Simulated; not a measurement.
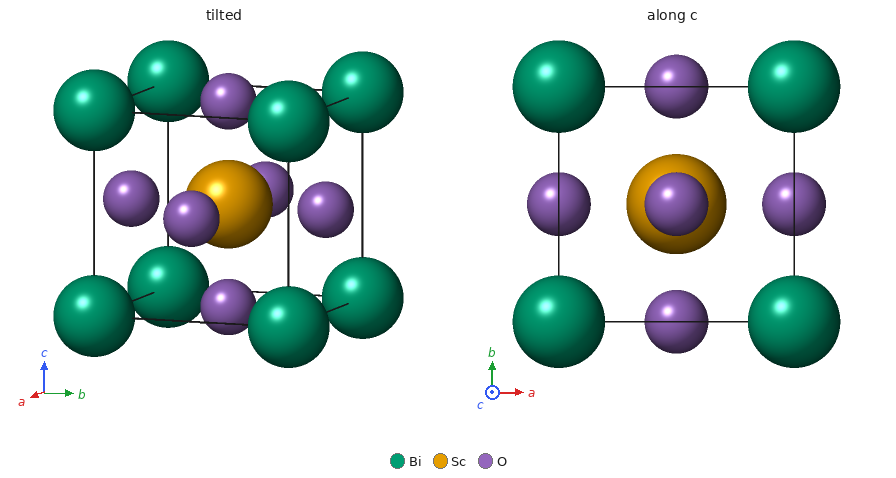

The crystal in a spheres-only representation, seen slightly off an axis and along the c axis. The edges of the conventional unit cell are marked.

ScBiO3, cubic perovskite, space group Pm-3m (No. 221), a = 4.038 Å, b = 4.038 Å, c = 4.038 Å, α = 90.00°, β = 90.00°, γ = 90.00°. The starting point was a structure type filled with these elements by a generator (whether the compound takes this form wasn't checked). Earlier steps of the study may have refined or changed the cell and positions. An electronic-structure calculation with the program was run on it.

This one geometry was computed with an electronic-structure code (DFT, plane waves, PAW) at three levels of theory: PBE, HSE06 and r2SCAN. It was relaxed beforehand with r2SCAN.

Which level gives the highest pressure at this volume, and what does that say about its equilibrium volume?

Highest: PBE (3.7 GPa), which points to the largest equilibrium volume. Lowest, with the smallest volume: HSE06 (-1.7 GPa). Levels within 0.5 GPa of each other can't be told apart.

How does the band gap change with the level of theory?

PBE: a gap of 0.81 eV, indirect; r2SCAN: a gap of 1.15 eV, indirect; HSE06: a gap of 1.74 eV, indirect.

Collect the results in a table.

| level | cutoff (eV) | k-mesh of the run's cell | gap (eV) | pressure (GPa) |
| --- | --- | --- | --- | --- |
| PBE | 420 | 6×6×6 | 0.81 | 3.7 |
| HSE06 | 420 | 4×4×4 | 1.74 | -1.7 |
| r2SCAN | 500 | 6×6×6 | 1.15 | 0.0 |

Gaps are taken on the k-mesh, the band path or extra points of each run.

Wall time of the runs with 5 atoms in the input: PBE single point, 1.6 s; r2SCAN single point, 3.6 s; HSE06 single point, 45 s. They ran on 2 threads (processor not recorded). Each time covers all that its run computed. The program was a development build.
